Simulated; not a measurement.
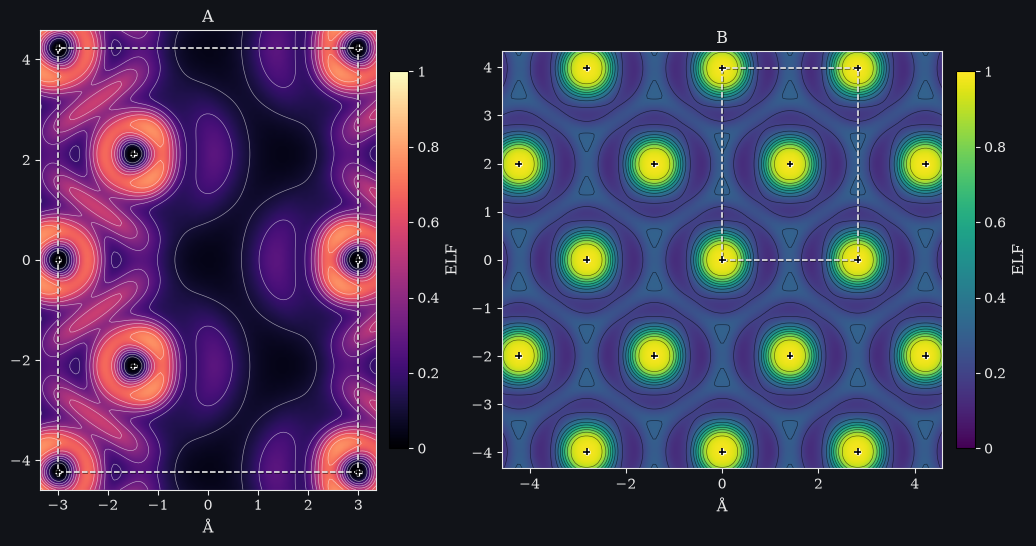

The electron localisation function of 2 systems, each on a plane through atoms (crosses mark nuclei in the plane).

These are results of DFT, BLYP, plane waves (420 eV) with PAW, scalar-relativistic, not measurements.

System 1: Co, the (101̄) plane of the conventional cell. Space group Im-3m; set up as Co, bcc; a generated structure, not necessarily the stable one; a base cell at its own volume; computed pressure about 8 GPa in this cell; spin-polarised.

```
Co
1.0
     2.81606    0.00000    0.00000
     0.00000    2.81606    0.00000
     0.00000    0.00000    2.81606
Co
2
Direct
  0.00000 0.00000 0.00000
  0.50000 0.50000 0.50000
```

System 2: W, the (011) plane of the conventional cell. Space group Fd-3m; set up as W, diamond; a generated structure, not necessarily the stable one; changed on purpose from its base cell (volume × 1.04); computed pressure about −4 GPa in this cell.

```
CELL_PARAMETERS angstrom
5.99264 0.00000 0.00000
0.00000 5.99264 0.00000
0.00000 0.00000 5.99264
ATOMIC_POSITIONS crystal
W 0.75000 0.25000 0.25000
W 0.25000 0.75000 0.25000
W 0.25000 0.25000 0.75000
W 0.75000 0.75000 0.75000
W 0.50000 0.00000 0.00000
W 0.00000 0.50000 0.00000
W 0.00000 0.00000 0.50000
W 0.50000 0.50000 0.50000
```

### Which map belongs to which system?

Panel A is system 2, W: the plane holds W. W–W (2.59 Å): the ELF reaches about 0.55 near the midpoint. Panel B is system 1, Co: the plane holds Co. Co–Co (2.44 Å): the ELF is about 0.25 at the midpoint (no shared electron pair shows on this line).

Time and hardware: of two timed runs behind this (BLYP equation of state; inputs of 2 atoms), the shorter needed 2.8 s of wall time and the longer 5.7 s, on 2 threads of Arm Neoverse N1 or Arm Neoverse V1. The hosts were shared with other jobs. The program was a development build.
